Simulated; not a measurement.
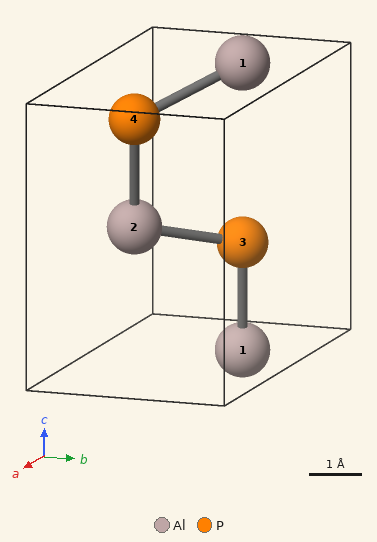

*The structure (ball-and-stick view of the cell of the calculation, seen at an oblique angle; atoms are numbered from 1 in the order of the input). An atom can appear more than once, as a periodic image.*

Near neighbours in the periodic cell (some may lie outside the picture): Al has 4 P at 2.37 to 2.38 Å; P has 4 Al at 2.37 to 2.38 Å.

# Band-structure calculation, with input and output: AlP

System: AlP (P6₃mc, 4 atoms in the cell).
Method: DFT, LDA, plane waves, PAW, no spin polarisation.

The structure was built on a prototype by a generator. The geometry comes from this level: r2SCAN. Figures and captions count atoms from 1; the log counts them from 0 in places.

## Input file
```yaml
crystal:
  lattice:
    - [3.8665674715, 0.0, 0.0]
    - [-1.9332837358, 3.3485456558, 0.0]
    - [0.0, 0.0, 6.3521130979]
  atoms:
    - { symbol: Al, position: [0.3333333333, 0.6666666667, 0.0001639894] }
    - { symbol: Al, position: [0.6666666667, 0.3333333333, 0.5001639894] }
    - { symbol: P, position: [0.3333333333, 0.6666666667, 0.3748360106] }
    - { symbol: P, position: [0.6666666667, 0.3333333333, 0.8748360106] }
kpoints:
  mp_grid: { grid: [12, 12, 4] }
  band_path:
    path:
      - [0.0, 0.0, 0.0]
      - [0.5, 0.0, 0.0]
      - [0.3333333333, 0.3333333333, 0.0]
      - [0.0, 0.0, 0.5]
      - [0.5, 0.0, 0.5]
      - [0.3333333333, 0.3333333333, 0.5]
      - [0.0, 0.5, 0.0]
    npoints: 1
hamiltonian:
  xc: lda
scf:
  occupations: { method: fixed }
  n_extra_bands: 5
output:
  forces: true
  stress: true
  eigenvalues: true
  write_density: true
  write_potential: true
  elf: true
  volumetric_format: npy
```

Machine: 2 threads of Arm Neoverse V1, 24 GiB of memory available, shared host.

Command:
```bash
dft run input.yaml --threads 2 --pin off --max-ram 2211MiB --backend cpu --events-out ev --progress --plain --runs-dir out
```

## Output
```
scf.n_extra_bands = 5 over 8 filled bands (N_el = 16.0): the run solves 13 bands
Engine: dft, aarch64-unknown-linux-gnu
Pseudopotentials: kind: paw
Pseudopotential: Al, paw, valence charge 3, recommended cutoff 420 eV (normal), Al.paw
Pseudopotential: P, paw, valence charge 5, recommended cutoff 420 eV (normal), P.paw
Functional definition: SPW92
  exchange = slater_x
  correlation = pw_c
Crystal: 4 atoms, lattice volume = 82.243 Å³
Basis set: ecut = 420 eV, 1641 PW (Γ)
Bands: 13, of which v1, the nominal top of the filled ones, is band 8 counted from 1 (7 counted from 0)
Symmetry: 12 space group operations
Space group: P63mc (ITA 186), of the structure as read, at distance tolerance 4.3e-5 Å
k-points: 57 of 576 (time reversal used)
Non-local potential: Al, projectors of the file, l = 0: 2, l = 1: 2, l = 2: 1
Non-local potential: P, projectors of the file, l = 0: 2, l = 1: 2, l = 2: 2
PAW form: soft (Blöchl's): semilocal exchange-correlation on the pseudo side does not see the compensation charge
PAW frozen core: Al, regenerated for the run's functional, and the local potential with it (the file was generated under x = pbe(κ = 0.804, μ = 0.2195149727645171), c = pbe(β = 0.06672455060314922))
PAW frozen core: P, regenerated for the run's functional, and the local potential with it (the file was generated under x = pbe(κ = 0.804, μ = 0.2195149727645171), c = pbe(β = 0.06672455060314922))
PAW one-centre angular grid: Al, 110 points (default); XC on 64 Gauss nodes
PAW one-centre angular grid: P, 110 points (default); XC on 64 Gauss nodes
Initial density: superposition of atomic densities (neutral atoms: chi_scale 0, normalization atom), corrected by the library's trained network
Initial wavefunctions: pseudopotential atomic-orbital guess
Functional: x = slater, c = lda
SCF iter   1: F=—  HF=-2480.062209 eV  |F-HF|=—  |Δ(HF+E_count)|=         —  Δρ=4.18e-3  dr2=1.47e-2  ethr=1.77e-3  ⟨swp⟩=5.7  Hψ=4578  notcnv=0  defer=158
preconditioner: auto → none  [insulator: Δε(μ)=1.774 eV  Ē_g=8.698 eV  n_scr=10 (ndim 8)  ℏωp=16.4 eV  f_vac=0.000  ε∞_Penn≈4.5]
SCF iter   2: F=—  HF=-2480.058121 eV  |F-HF|=—  |Δ(HF+E_count)|=   4.09e-3  Δρ=1.87e-3  dr2=1.72e-3  ethr=9.17e-5  ⟨swp⟩=2.7  Hψ=1616  notcnv=0  defer=169
SCF iter   3: F=—  HF=-2480.057777 eV  |F-HF|=—  |Δ(HF+E_count)|=   3.44e-4  Δρ=5.26e-4  dr2=1.94e-4  ethr=1.08e-5  ⟨swp⟩=2.9  Hψ=1252  notcnv=0  defer=169
SCF iter   4: F=—  HF=-2480.057743 eV  |F-HF|=—  |Δ(HF+E_count)|=   3.46e-5  Δρ=3.27e-5  dr2=6.39e-7  ethr=1.21e-6  ⟨swp⟩=2.2  Hψ=1041  notcnv=0  defer=166
SCF iter   5: F=—  HF=-2480.057743 eV  |F-HF|=—  |Δ(HF+E_count)|=   7.22e-8  Δρ=7.75e-6  dr2=3.27e-8  ethr=3.99e-9  ⟨swp⟩=2.9  Hψ=1362  notcnv=0  defer=145
SCF iter   6: F=-2480.057743 eV  HF=-2480.057743 eV  |F-HF|=7.17e-10  |Δ(HF+E_count)|=   3.38e-9  Δρ=1.33e-6  dr2=1.42e-9  ethr=2.05e-10  ⟨swp⟩=15.3  Hψ=8159  notcnv=0
SCF 1 converged in 6 iterations: F = -2480.057743 eV  dr2 = 1.42e-9
  greatest PAW one-centre occupation: 0.777 electrons in one spin orbital (limit 2), on the P atom at site 3 (counted from 0), in its partial waves of l = 0
NSCF: frozen V_eff on 7 k-points
SCF converged after 6 iterations
Free energy (F): -2480.057743 eV
Harris-Foulkes:  -2480.057743 eV  (|F-HF|=7.17e-10)
Internal energy: -2480.057743 eV  (E = F + TS)
E sigma→0 (E₀):  -2480.057743 eV
Fermi energy:    4.867461 eV
--- Per-component energies (eV) ---
  E_band       = 5.262177
  E_kinetic    = 187.483250
  E_local      = -170.937391  (includes V_loc(G=0)·N_el)
  E_nonlocal   = 92.988372
  E_hartree    = 50.533278
  E_xc         = -201.174123
  E_vxc        = -180.519127  (∫ρ·V_xc dr)
  E_paw        = -1966.986833  (= ΣΔE_a)
  E_vpaw       = -24.819396  (= ΣTr[D̂ρ^β])
  E_aug_tail   = -0.000001  (compensation charges beyond the density's cutoff)
  E_ewald      = -472.310430
  E_core_change = 0.346136  (= ΣΔE_core)
  E_smearing   = -0.000000  (= −TS)
  E_closure    = 0.000000  (closes the sum)
  Σ components = -2480.057743   (vs F -2480.057743, Δ=0.00e0)
--- Forces (eV/Å), atoms counted from 1 ---
  atom   1  Al     0.00000000     0.00000000    -0.00598305
  atom   2  Al    -0.00000000    -0.00000000    -0.00598305
  atom   3  P      0.00000000     0.00000000     0.00599496
  atom   4  P     -0.00000000    -0.00000000     0.00599496
  max |Σ_I F_I| component: 2.38e-5 eV/Å
--- Stress (GPa, compression-positive) ---
       -2.127844      -0.000000       0.000000
        0.000000      -2.127844      -0.000000
        0.000000       0.000000      -2.150718
  P = ⅓ Tr σ = -2.1355 GPa (-21.355 kbar)
--- Band table (eV; the first three rows and the last of 57) ---
  k-point 0: bands = ["-6.6956", "-5.0284", "-0.7807", "3.9429", "3.9429", "4.7449", "4.8675", "4.8675", "7.1252", "7.8992", "9.0168", "9.0168", "9.4866"]
  k-point 1: bands = ["-6.5244", "-5.3954", "-0.0760", "3.4933", "4.0573", "4.0573", "4.7062", "4.7062", "7.3401", "8.5924", "9.1273", "9.1273", "9.5812"]
  k-point 2: bands = ["-6.0428", "-6.0428", "1.5501", "1.5501", "4.3588", "4.3588", "4.3588", "4.3588", "7.9423", "7.9423", "9.5338", "9.5338", "9.5338"]
  k-point 56: bands = ["-4.4967", "-4.4967", "-0.4135", "-0.4135", "1.3955", "1.3955", "3.6274", "3.6274", "7.8401", "7.8401", "9.4461", "9.4461", "11.7955"]
```

## File bands.tsv
```
# k_distance	band_0	band_1	band_2	band_3	band_4	band_5	band_6	band_7	band_8	band_9	band_10	band_11	band_12
# fermi_ev = 4.867461
# lock_threshold_ev = 1e-6
# [0, 0, 0] at k_distance = 0.000000
# [0.5, 0, 0] at k_distance = 0.938196
# [0.3333333333, 0.3333333333, 0] at k_distance = 1.479864
# [0, 0, 0.5] at k_distance = 2.670754
# [0.5, 0, 0.5] at k_distance = 3.608950
# [0.3333333333, 0.3333333333, 0.5] at k_distance = 4.150618
# [0, 0.5, 0] at k_distance = 4.884108
# levels_relative_to = fermi_ev
# free_energy_ev = -2480.057743
# largest_residual_norms_ev = 7.453e-4 8.747e-4 8.409e-4 8.902e-4 2.918e-4 1.193e-3 1.272e-3 1.275e-3 9.247e-4 2.698e-3 1.279e-3 1.362e-3 1.944e-3
0.000000	-11.563076	-9.895875	-5.648113	-0.924593	-0.924593	-0.122604	0.000000	0.000000	2.257765	3.031780	4.149323	4.149323	4.619143
0.938196	-9.942947	-9.244166	-5.413870	-4.526258	-3.532354	-2.182333	-2.062820	-0.853231	1.808700	3.256903	3.853486	4.641481	6.190069
1.479864	-9.416492	-9.416492	-4.662365	-4.662365	-4.127516	-2.614659	-2.614659	-2.450169	2.096689	5.986280	5.986280	6.040383	6.410926
2.670754	-10.910214	-10.910214	-3.317345	-3.317345	-0.508651	-0.508651	-0.508651	-0.508651	3.074848	3.074848	4.666292	4.666292	4.666292
3.608950	-9.583733	-9.583733	-5.498512	-5.498512	-1.666674	-1.666674	-1.632041	-1.632041	2.162088	2.162088	3.171984	3.171984	6.890584
4.150618	-9.364190	-9.364190	-5.280942	-5.280942	-3.471939	-3.471939	-1.240066	-1.240066	2.972687	2.972687	4.578653	4.578653	6.928056
4.884108	-9.942947	-9.244166	-5.413870	-4.526258	-3.532354	-2.182333	-2.062820	-0.853231	1.808700	3.256903	3.853486	4.641481	6.190069
```

## File rho_z.tsv
```
# z_ang	rho[e/angstrom^3]
# format = dft-planar-average/11
# lattice	3.866567472	0.000000000	0.000000000
# lattice	-1.933283736	3.348545656	0.000000000
# lattice	0.000000000	0.000000000	6.352113098
# sites	4
# site	13	-0.000000000	2.232363771	0.001041679
# site	13	1.933283736	1.116181885	3.177098228
# site	15	-0.000000000	2.232363771	2.381000732
# site	15	1.933283736	1.116181885	5.557057281
0.000000	2.218303e-1
0.141158	1.811306e-1
0.282316	1.472384e-1
0.423474	1.229142e-1
0.564632	1.079442e-1
0.705790	1.001274e-1
0.846948	9.723100e-2
0.988106	9.856260e-2
1.129265	1.047044e-1
1.270423	1.166621e-1
1.411581	1.352617e-1
1.552739	1.601546e-1
1.693897	1.884587e-1
1.835055	2.147563e-1
1.976213	2.353288e-1
2.117371	2.522730e-1
2.258529	2.702435e-1
2.399687	2.897149e-1
2.540845	3.061154e-1
2.682003	3.133547e-1
2.823161	3.057487e-1
2.964319	2.808400e-1
3.105478	2.428911e-1
3.246636	2.009360e-1
3.387794	1.630845e-1
3.528952	1.338309e-1
3.670110	1.143700e-1
3.811268	1.033066e-1
3.952426	9.814905e-2
4.093584	9.734931e-2
4.234742	1.009731e-1
4.375900	1.098911e-1
4.517058	1.251111e-1
4.658216	1.470262e-1
4.799374	1.741871e-1
4.940532	2.022036e-1
5.081690	2.257673e-1
5.222849	2.439339e-1
5.364007	2.609508e-1
5.505165	2.800011e-1
5.646323	2.986761e-1
5.787481	3.112617e-1
5.928639	3.116907e-1
6.069797	2.953613e-1
6.210955	2.629744e-1
```

## File v_z.tsv
```
# z_ang	v_es[eV]	v_tot[eV]
# format = dft-planar-average/11
# xc	lda
# density_cutoff_ev	1680
# datasets	Al=:simpson_from_first_knot:soft:shift=-2310594	P=:simpson_from_first_knot:soft:shift=-1724147
# lattice	3.866567472	0.000000000	0.000000000
# lattice	-1.933283736	3.348545656	0.000000000
# lattice	0.000000000	0.000000000	6.352113098
# sites	4
# site	13	-0.000000000	2.232363771	0.001041679
# site	13	1.933283736	1.116181885	3.177098228
# site	15	-0.000000000	2.232363771	2.381000732
# site	15	1.933283736	1.116181885	5.557057281
0.000000	8.769059e-1	-9.720203e0
0.141158	1.766315e0	-8.293510e0
0.282316	2.383715e0	-7.025718e0
0.423474	3.026741e0	-5.691065e0
0.564632	3.892238e0	-4.208827e0
0.705790	5.035394e0	-2.627432e0
0.846948	6.238581e0	-1.175299e0
0.988106	7.180073e0	-1.380222e-1
1.129265	7.712065e0	3.507131e-1
1.270423	7.841024e0	3.038457e-1
1.411581	7.562158e0	-2.707122e-1
1.552739	6.768724e0	-1.452965e0
1.693897	5.257406e0	-3.410949e0
1.835055	3.107944e0	-6.036771e0
1.976213	7.355293e-1	-8.908789e0
2.117371	-1.410280e0	-1.156143e1
2.258529	-3.124016e0	-1.373153e1
2.399687	-4.348412e0	-1.529265e1
2.540845	-4.885131e0	-1.602857e1
2.682003	-4.483999e0	-1.572341e1
2.823161	-3.180782e0	-1.442103e1
2.964319	-1.408239e0	-1.251742e1
3.105478	2.373299e-1	-1.057298e1
3.246636	1.377657e0	-8.967853e0
3.387794	2.087234e0	-7.658131e0
3.528952	2.688379e0	-6.373967e0
3.670110	3.422346e0	-4.969696e0
3.811268	4.436809e0	-3.419760e0
3.952426	5.650845e0	-1.866330e0
4.093584	6.757386e0	-5.908640e-1
4.234742	7.497570e0	1.748956e-1
4.375900	7.826486e0	3.932496e-1
4.517058	7.754805e0	8.344137e-2
4.658216	7.244042e0	-7.737452e-1
4.799374	6.108164e0	-2.331822e0
4.940532	4.241300e0	-4.662359e0
5.081690	1.918215e0	-7.473512e0
5.222849	-3.856984e-1	-1.028523e1
5.364007	-2.323948e0	-1.271436e1
5.505165	-3.805042e0	-1.459882e1
5.646323	-4.721286e0	-1.578052e1
5.787481	-4.809404e0	-1.601187e1
5.928639	-3.926128e0	-1.517953e1
6.069797	-2.315225e0	-1.350931e1
6.210955	-5.366687e-1	-1.151826e1
```

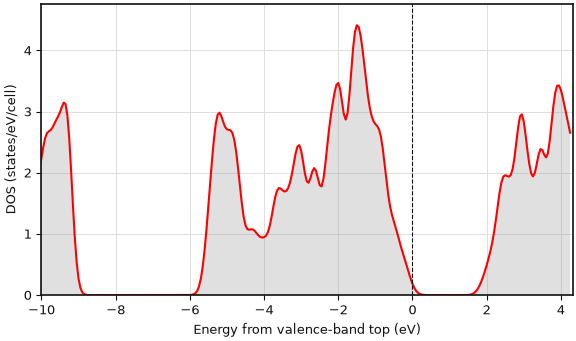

*Density of states (the curve is built from the levels of the k mesh with Gaussians 0.3 eV wide, which also blur the band edges), with energies from the valence-band top.*

There is a gap of 1.81 eV on the k-point mesh. Small ripples come from the finite k-point mesh.

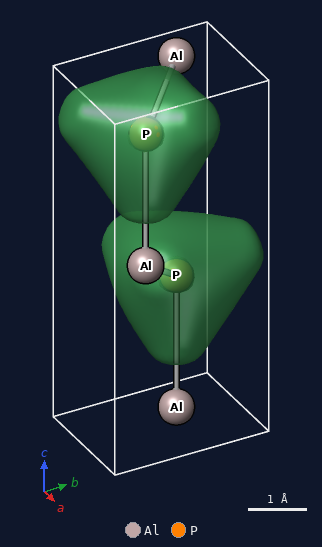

*Isosurface of the valence electron density at 0.3 e/Å³ (green), seen slightly off an axis. Sticks mark near contacts. The outline is the cell set on symmetry axes.*

At this value the density breaks into separate islands; it holds about 50 % of the electrons treated as valence. On the grid the lowest density along these lines, outside the cores, is 0.39 e/Å³ (Al–P, 2.37 Å). In a PAW calculation such maps are meaningful between the atoms, not at the nuclei.

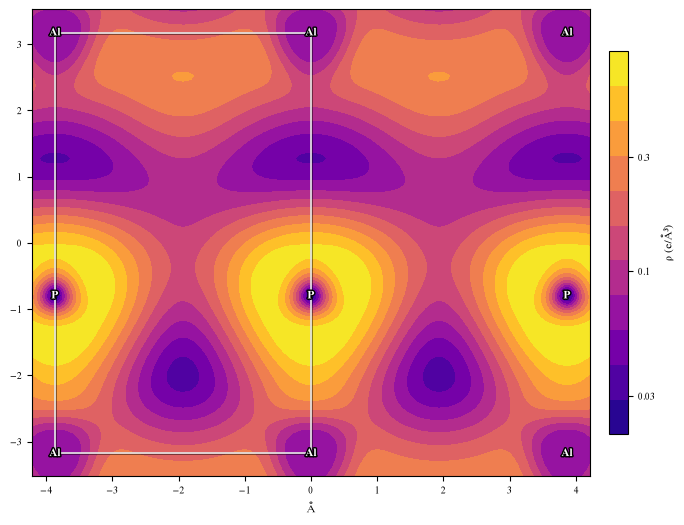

*Valence charge density (pseudo) on the (010) plane of the conventional cell.*

Al–P (2.38 Å): the density is about 0.5 e/Å³ at the midpoint. Away from the nuclei the density in this plane falls to 0.03 e/Å³ at its lowest.

## Summary

| quantity | value |
| --- | --- |
| outcome | converged |
| space group (tolerance 0.01 Å) | P6₃mc (186) |
| electrons treated | 16 |
| free energy | −2480.0577 eV |
| Fermi energy | 4.867 eV |
| gap on the k-point mesh | 1.81 eV |
| pressure | −2.14 GPa |
| largest force (length of the vector) | 0.006 eV/Å |
| wall time | 5.5 s (CPU time 11 s) |
| peak memory | 0.36 GiB |
